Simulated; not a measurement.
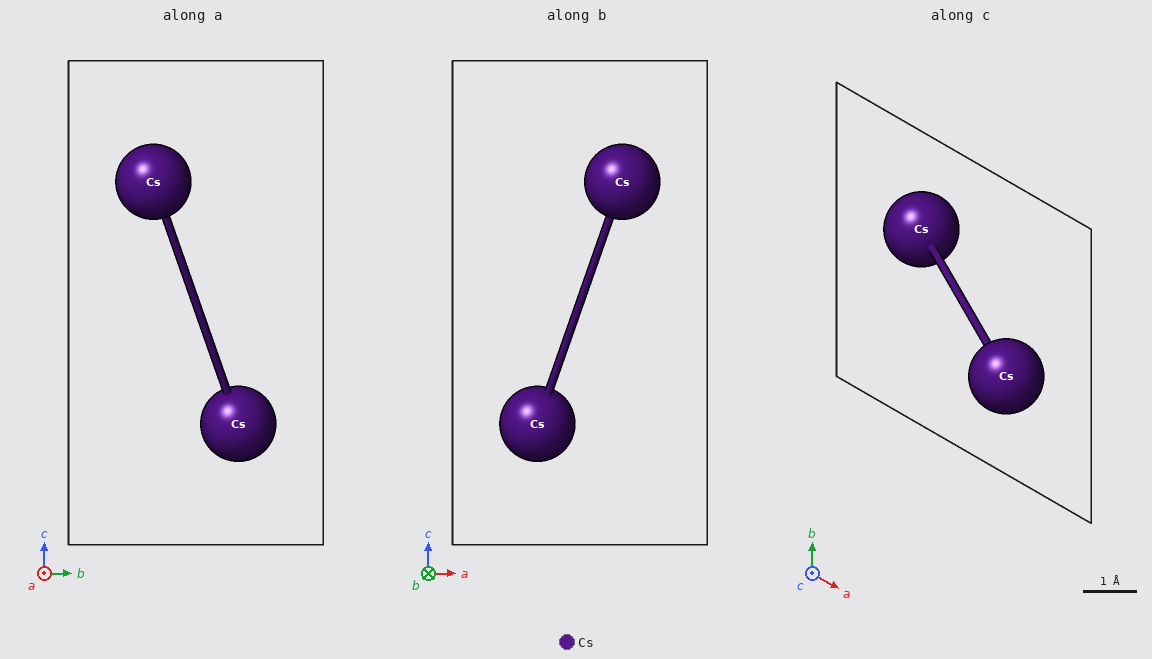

Ball-and-stick drawing of the structure, looking along the a axis, along the b axis and along the c axis. The parallelepiped is the conventional unit cell.

Lattice parameters: a = 5.5836 Å, b = 5.5836 Å, c = 9.1925 Å, α = 90.000°, β = 90.000°, γ = 120.000°.

Q: From the views, write a CIF with its space group and independent sites.

A:
```cif
data_structure
_symmetry_space_group_name_H-M 'P 63/m m c'
_symmetry_Int_Tables_number 194
_cell_length_a 5.5836
_cell_length_b 5.5836
_cell_length_c 9.1925
_cell_angle_alpha 90.000
_cell_angle_beta 90.000
_cell_angle_gamma 120.000
_cell_volume 248.20
loop_
_atom_site_label
_atom_site_type_symbol
_atom_site_symmetry_multiplicity
_atom_site_Wyckoff_symbol
_atom_site_fract_x
_atom_site_fract_y
_atom_site_fract_z
_atom_site_occupancy
Cs1 Cs 2 c 0.3333 0.6667 0.2500 1
```

Provenance: a structure type filled with this element by a generator (whether the element takes this form wasn't checked). Earlier steps of the study may have refined or changed the cell and positions. It went into a calculation with the program.

The run behind this (2 atoms in its input) took 27 s of wall time on 4 threads of Arm Neoverse V2, with a peak memory of 4.2 GiB. The command was `dft run input.yaml --threads 4 --pin off --max-ram 8192MiB --backend cpu --events-out ev --progress --plain --runs-dir out`. The host was shared, and the program was a development build.
